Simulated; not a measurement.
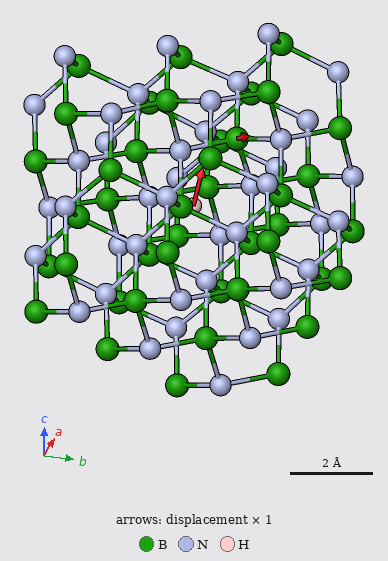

A relaxation of a defect cell of composition B48N48H (cell charge +1). The starting structure is drawn; red arrows show the displacements, at their true length.

Style: ball-and-stick. Shown: the atoms within 5.0 Å of the atom that moves most (axes of the cell of the calculation (origin shifted)), from a free direction.

All numbers below come from DFT, PBEsol, PAW, plane waves. (plane-wave cutoff 420 eV; k-point mesh 1 × 1 × 1; mesh shifted by (0.25, 0.25, 0.25); no spin polarisation; atoms relaxed in a fixed cell; force threshold 0.03 eV/Å; at most 80 steps)

### What happened in the run?

The atom that moves furthest is the H atom (1.02 Å along [1 0 1]). By element the largest moves are H 1.02 Å, B 0.37 Å, N 0.20 Å. The cell stays as it was. Some distances before and after: H–N 1.633 → 1.033 Å, B–N 1.538 → 2.107 Å, B–H 1.972 → 1.410 Å, B–N 1.578 → 1.468 Å. New near contacts form: B–H (1.97 → 1.41 Å), H–N (1.63 → 1.03 Å). Near contacts open: B–N (1.54 → 2.11 Å). Among the angles between lasting bonds that change: B–N–B 110.9° → 97.5°, B–N–B 107.5° → 119.3°, B–N–B 108.6° → 97.2°. The energy falls by 3.370 eV per cell of the calculation in 12 accepted moves (13 points after the start). Largest force component: 2.2 eV/Å at the start, 0.013 eV/Å at the end. The line search rejected the trial step at point 11 of the run, counted from 0.

Limits of the set-up: the periodic images lie only 7.6 Å apart, so the values are limited by the cell's size; the cell is charged, on a uniform background, and energies carry no finite-size correction.

Time and hardware: a run of the PBEsol relaxation behind this (97 atoms in its input) took 10 s (wall time) on one NVIDIA GB200 GPU, with 8 threads of Arm Neoverse V2. Launch command: `dft run in.yaml --threads 8 --pin off --max-ram 118750MiB --runs-dir r --events-out ev --progress --plain --backend cuda --devices 0, --max-vram 170GiB`. The host was shared, so the time is rough. The program was a development build.
